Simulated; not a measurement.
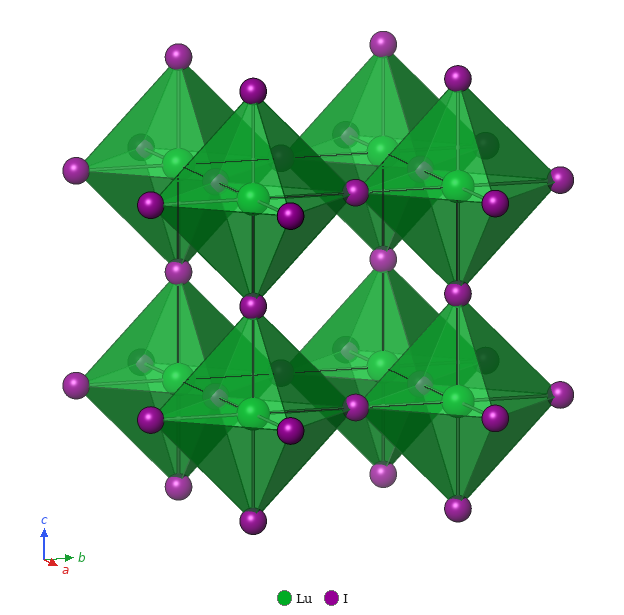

The crystal in a polyhedral representation, seen slightly off an axis. Lines trace the edges of the conventional unit cell. A few atoms beyond the faces are included.

LuI₃, ReO₃ type, space group Pm-3m (No. 221), a = 5.940 Å, b = 5.940 Å, c = 5.940 Å, α = 90.00°, β = 90.00°, γ = 90.00°. The starting point was a structure type filled with these elements by a generator (whether the compound takes this form wasn't checked). Earlier steps of the study, as a rule a relaxation of our own, may have changed the cell and positions, so they can lie some per cent off the listed ones. It was run through an electronic-structure code as a DFT input.

This one geometry was computed with an electronic-structure code (DFT, plane waves, PAW) at six levels of theory: PBEsol, PBE, r2SCAN, LDA, PBE with spin-orbit coupling and HSE06.

**Which level gives the highest pressure at this volume, and what does that say about its equilibrium volume?**

Highest: PBE (0.0 GPa), r2SCAN (-0.3 GPa), PBE with spin-orbit coupling (0.0 GPa) and HSE06 (-0.2 GPa), which points to the largest equilibrium volume. Lowest, with the smallest volume: LDA (-2.1 GPa). Levels within 0.5 GPa of each other can't be told apart.

**How does the band gap change with the level of theory?**

PBE with spin-orbit coupling: a gap of 2.03 eV on the k-mesh; LDA: a gap of 2.13 eV on the k-mesh; PBEsol: a gap of 2.22 eV on the k-mesh; PBE: a gap of 2.29 eV, indirect; r2SCAN: a gap of 2.67 eV on the k-mesh; HSE06: a gap of 3.23 eV on the k-mesh.

**Collect the results in a table.**

| level | cutoff (eV) | k-mesh of the run's cell | gap (eV) | pressure (GPa) |
| --- | --- | --- | --- | --- |
| PBEsol | 420 | 6×6×6 | 2.22 | -1.2 |
| PBE | 420 | 6×6×6 | 2.29 | 0.0 |
| r2SCAN | 500 | 6×6×6 | 2.67 | -0.3 |
| LDA | 420 | 6×6×6 | 2.13 | -2.1 |
| PBE with spin-orbit coupling | 420 | 6×6×6 | 2.03 | 0.0 |
| HSE06 | 420 | 4×4×4 | 3.23 | -0.2 |

Gaps are taken on the k-mesh, the band path or extra points of each run.

Wall time of the runs with 4 atoms in the input: LDA single point, 9 s; PBEsol single point, 9.2 s; r2SCAN single point, 21 s; PBE single point, 48 s; PBE single point with spin-orbit coupling, 95 s; HSE06 single point, 2.2 min. They ran on 2 threads of Arm Neoverse V1. Launch command: `dft run input.yaml --threads 2 --pin off --max-ram 2662MiB --backend cpu --events-out ev --progress --plain --runs-dir out`. The times give a sense of scale, and aren't a controlled comparison. The hosts were shared, and the program was a development build.
